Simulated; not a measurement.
Run report: KTaO₃, single-point calculation

The run: single-point calculation of KTaO₃ (Pm-3m, 5 atoms in the cell). Method and program: DFT, PBE, dispersion d3bj, plane waves, PAW, no spin polarisation.

The structure was made by a generator, so it may or may not be a known phase.

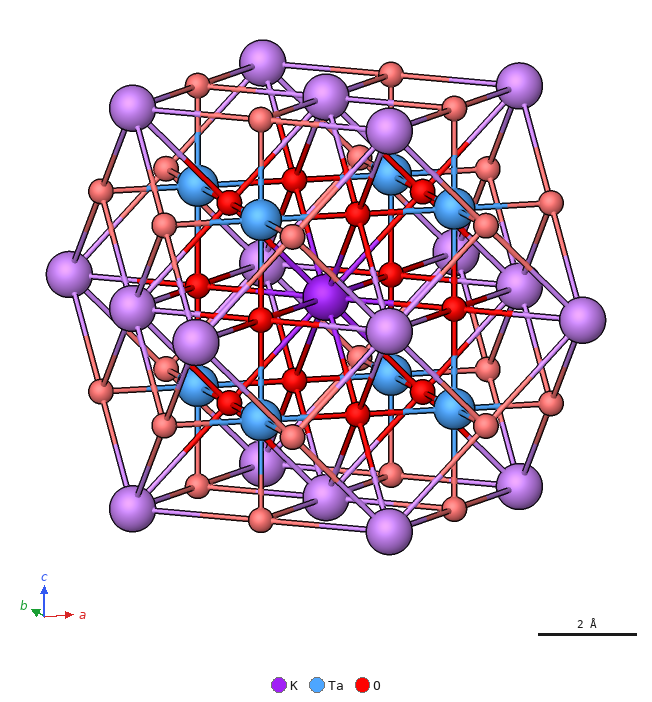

Fig. 1: The input geometry (ball-and-stick view of the cell of the calculation, seen slightly off an axis; neighbours outside the cell are drawn fainter). An atom can appear more than once, as a periodic image.

**Input file**
```yaml
crystal:
  lattice:
    - [4.1544571748, 0.0, 0.0]
    - [0.0, 4.1544571748, 0.0]
    - [0.0, 0.0, 4.1544571748]
  atoms:
    - { symbol: K, position: [0.5, 0.5, 0.5] }
    - { symbol: Ta, position: [0.0, 0.0, 0.0] }
    - { symbol: O, position: [0.5, 0.0, 0.0] }
    - { symbol: O, position: [0.0, 0.5, 0.0] }
    - { symbol: O, position: [0.0, 0.0, 0.5] }
basis:
  ecutwfc: 420
kpoints:
  mp_grid: { grid: [8, 8, 8] }
hamiltonian:
  xc: pbe
  dispersion: d3bj
scf:
  occupations: { method: gaussian, width: 0.02 }
  convergence: { dr2_threshold: 1.0e-08 }
output:
  forces: true
  eigenvalues: true
  stress: true
```

Hardware: 1 thread of Intel Xeon @ 2.70GHz, 189 GiB of memory available, shared host.

Command:
```bash
dft run input.yaml --threads 1 --pin off --max-ram 2560MiB --backend cpu --events-out ev --progress --plain --runs-dir out
```

**What the program printed**
```
Warning: output.stress: scf.convergence.dr2_threshold = 1e-8 eV is looser than the 5e-10 eV advised for a printed stress (1e-10 eV for each atom of the cell: 5). What an SCF threshold leaves in a stress goes as its square root, and in the free energy as the threshold itself, and one threshold admits the most on a small cell: of the crystals measured, under no hybrid functional and no lock of the moments, on runs that ended without the residual-converged pass, on stresses that held no estimate of that error, the worst erred by over 100 MPa in a component at 1e-7 eV an atom and by under 5 at 1e-10. Set scf.convergence.dr2_threshold to 5e-10 eV or tighter. The threshold is an SCF's pass mark: one that does not reach it within its budget of iterations ends unconverged, or closes short of it on a stop that the run arms, and scf.convergence.dr2_threshold's page says what that costs each kind of run
Engine: dft, x86_64-unknown-linux-gnu
Pseudopotentials: kind: paw
Pseudopotential: K, paw, valence charge 9, recommended cutoff 420 eV (normal), K.paw
Pseudopotential: Ta, paw, valence charge 13, recommended cutoff 420 eV (normal), Ta.paw
Pseudopotential: O, paw, valence charge 6, recommended cutoff 420 eV (normal), O.paw
Functional definition: PBE
  parameter kappa = 0.804
  parameter beta = 0.06672455060314922
  exchange = pbe_x(kappa = kappa, mu = beta*pi^2/3)
  correlation = pbe_c(beta = beta)
Crystal: 5 atoms, lattice volume = 71.704 Å³
Basis set: ecut = 420 eV, 1365 PW (Γ), exchange–correlation on 60×60×60 points (8 copies of the dense FFT grid, shifted against one another)
Bands: 25, of which v1, the nominal top of the filled ones, is band 20 counted from 1 (19 counted from 0)
Symmetry: 48 space group operations
Space group: Pm-3m (ITA 221), of the structure as read, at distance tolerance 4.2e-5 Å
k-points: 35 of 512
Non-local potential: K, projectors of the file, l = 0: 3, l = 1: 2, l = 2: 2
Non-local potential: Ta, projectors of the file, l = 0: 3, l = 1: 2, l = 2: 2, l = 3: 1
Non-local potential: O, projectors of the file, l = 0: 2, l = 1: 2, l = 2: 1
PAW form: soft (Blöchl's): semilocal exchange-correlation on the pseudo side does not see the compensation charge
PAW one-centre angular grid: K, 110 points (default); XC on 64 Gauss nodes
PAW one-centre angular grid: Ta, 590 points (default); XC on 64 Gauss nodes
PAW one-centre angular grid: O, 110 points (default); XC on 64 Gauss nodes
Initial density: superposition of atomic densities (neutral atoms: chi_scale 0, normalization atom), corrected by the library's trained network
Initial wavefunctions: pseudopotential atomic-orbital guess
Functional: x = pbe(κ = 0.804, μ = 0.2195149727645171), c = pbe(β = 0.06672455060314922)
SCF iter   1: F=—  HF=-13178.948792 eV  |F-HF|=—  |Δ(HF+E_count)|=         —  Δρ=1.12e-3  dr2=4.55e-4  ethr=1.77e-3  ⟨swp⟩=6.3  Hψ=4275  notcnv=0
preconditioner: auto → Resta (q_TF=auto, 2.475 Å⁻¹)  ε∞=4.9  [insulator: Δε(μ)=1.935 eV  Ē_g=12.207 eV  σ=0.020 eV  W_gap=1.00  n_scr=18 (ndim 8)  ℏωp=24.0 eV  f_vac=0.026  D(μ)=0.00/eV (n_scr^D=0)  ε∞_Penn≈4.9]
SCF iter   2: F=—  HF=-13178.949173 eV  |F-HF|=—  |Δ(HF+E_count)|=   3.80e-4  Δρ=5.33e-4  dr2=1.66e-4  ethr=1.14e-6  ⟨swp⟩=2.0  Hψ=1942  notcnv=0  defer=12
SCF iter   3: F=—  HF=-13178.949294 eV  |F-HF|=—  |Δ(HF+E_count)|=   1.21e-4  Δρ=2.76e-4  dr2=4.77e-5  ethr=4.14e-7  ⟨swp⟩=2.9  Hψ=1506  notcnv=0  defer=12
SCF iter   4: F=—  HF=-13178.949418 eV  |F-HF|=—  |Δ(HF+E_count)|=   1.24e-4  Δρ=5.73e-5  dr2=3.54e-6  ethr=1.19e-7  ⟨swp⟩=2.2  Hψ=1376  notcnv=0  defer=12
SCF iter   5: F=—  HF=-13178.949421 eV  |F-HF|=—  |Δ(HF+E_count)|=   2.63e-6  Δρ=2.33e-5  dr2=3.83e-7  ethr=8.85e-9  ⟨swp⟩=2.0  Hψ=1229  notcnv=0  defer=12
SCF iter   6: F=-13178.949421 eV  HF=-13178.949421 eV  |F-HF|=3.97e-9  |Δ(HF+E_count)|=   1.11e-9  Δρ=2.43e-6  dr2=2.49e-9  ethr=2.50e-11  ⟨swp⟩=7.3  Hψ=4376  notcnv=0
SCF 1 converged in 6 iterations: F = -13178.949421 eV  dr2 = 2.49e-9
  greatest PAW one-centre occupation: 0.999 electrons in one spin orbital (limit 2), on the Ta atom at site 1 (counted from 0), in its partial waves of l = 0
SCF converged after 6 iterations
Free energy (F): -13178.949421 eV
Harris-Foulkes:  -13178.949421 eV  (|F-HF|=3.97e-9)
Internal energy: -13178.949421 eV  (E = F + TS)
E sigma→0 (E₀):  -13178.949421 eV
Fermi energy:    8.163725 eV
--- Per-component energies (eV) ---
  E_band       = -315.906253
  E_kinetic    = 1133.261398
  E_local      = -2372.636875  (includes V_loc(G=0)·N_el)
  E_nonlocal   = 168.341262
  E_hartree    = 824.918121
  E_xc         = -572.605505
  E_vxc        = -648.144788  (∫ρ·V_xc dr)
  E_paw        = -9650.695440  (= ΣΔE_a)
  E_vpaw       = -246.570450  (= ΣTr[D̂ρ^β])
  E_aug_tail   = 0.007686  (compensation charges beyond the density's cutoff)
  E_ewald      = -2708.498224
  E_disp       = -1.041843  (pairwise vdW)
  E_smearing   = -0.000000  (= −TS)
  E_closure    = -0.000000  (closes the sum)
  Σ components = -13178.949421   (vs F -13178.949421, Δ=0.00e0)
--- Forces (eV/Å), atoms counted from 1 ---
  atom   1  K      0.00000000    -0.00000000     0.00000000
  atom   2  Ta    -0.00000000     0.00000000    -0.00000000
  atom   3  O     -0.00000000    -0.00000000    -0.00000000
  atom   4  O      0.00000000    -0.00000000     0.00000000
  atom   5  O      0.00000000     0.00000000     0.00000000
  max |Σ_I F_I| component: 5.33e-29 eV/Å
--- Stress (GPa, compression-positive) ---
      -16.851626      -0.000000       0.000000
        0.000000     -16.851626       0.000000
       -0.000000       0.000000     -16.851626
  P = ⅓ Tr σ = -16.8516 GPa (-168.516 kbar)
--- Band table (eV; the first three rows and the last of 35) ---
  k-point 0: bands = ["-60.9999", "-27.3649", "-27.3649", "-27.3649", "-20.2386", "-9.8994", "-9.2590", "-9.2590", "-3.7589", "-3.7589", "-3.7589", "4.7693", "4.7693", "4.7693", "6.3197", "6.3197", "6.3197", "6.5629", "6.5629", "6.5629", "9.1297", "9.1297", "9.1297", "12.6781", "12.6781"]
  k-point 1: bands = ["-60.9999", "-27.3719", "-27.3646", "-27.3646", "-20.2367", "-9.8593", "-9.2567", "-9.2049", "-3.7551", "-3.7551", "-3.7474", "4.4163", "4.7684", "4.7684", "6.0996", "6.0996", "6.2044", "6.2648", "6.4973", "6.4973", "9.1453", "9.5362", "9.5362", "12.6837", "12.9971"]
  k-point 2: bands = ["-60.9999", "-27.3889", "-27.3640", "-27.3640", "-20.2318", "-9.7966", "-9.2513", "-9.0266", "-3.7461", "-3.7461", "-3.7195", "3.4834", "4.7751", "4.7751", "5.6239", "5.6239", "5.7119", "6.1371", "6.4428", "6.4428", "9.1836", "10.3750", "10.3750", "12.6956", "13.4462"]
  k-point 34: bands = ["-60.9994", "-27.4085", "-27.4085", "-27.4085", "-20.2079", "-8.6564", "-8.6564", "-8.6564", "-3.9137", "-3.9137", "-3.9137", "1.9434", "2.3301", "2.3301", "3.7032", "3.7032", "3.7032", "7.1978", "7.1978", "7.1978", "12.6511", "12.6511", "12.6511", "15.7504", "15.7504"]
```

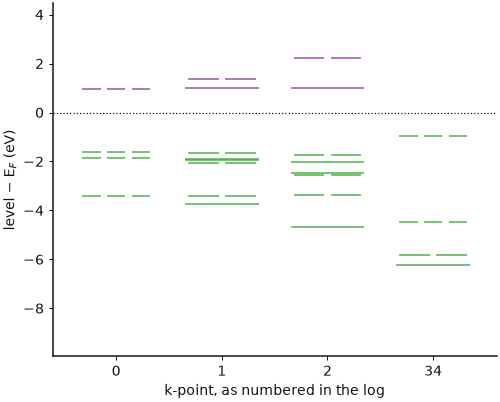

Fig. 2: Kohn–Sham levels near the Fermi level (dotted) at the few k-points that the log prints; levels within 0.02 eV of each other stand side by side. Among these points the highest filled and lowest empty levels are 1.93 eV apart, which is the gap on the mesh.

**Results in brief**

- outcome: converged
- space group (tolerance 0.01 Å): Pm-3m (221)
- electrons treated: 40
- free energy: −13178.9494 eV
- Fermi energy: 8.164 eV
- gap on the k-point mesh: 1.93 eV
- pressure: −16.85 GPa
- largest force (length of the vector): under 0.001 eV/Å
- wall time: 4 s
- peak memory: 0.38 GiB

**Notes**

Settings chosen away from the usual ones: scf.convergence.dr2_threshold set to 1e-08; hamiltonian.dispersion set to d3bj. The program warns: the SCF threshold is looser than advised for the printed stress. Spin–orbit coupling is left out, which matters for Ta. The cell is under a tension of 16.9 GPa at this level, so it is not at its equilibrium volume.
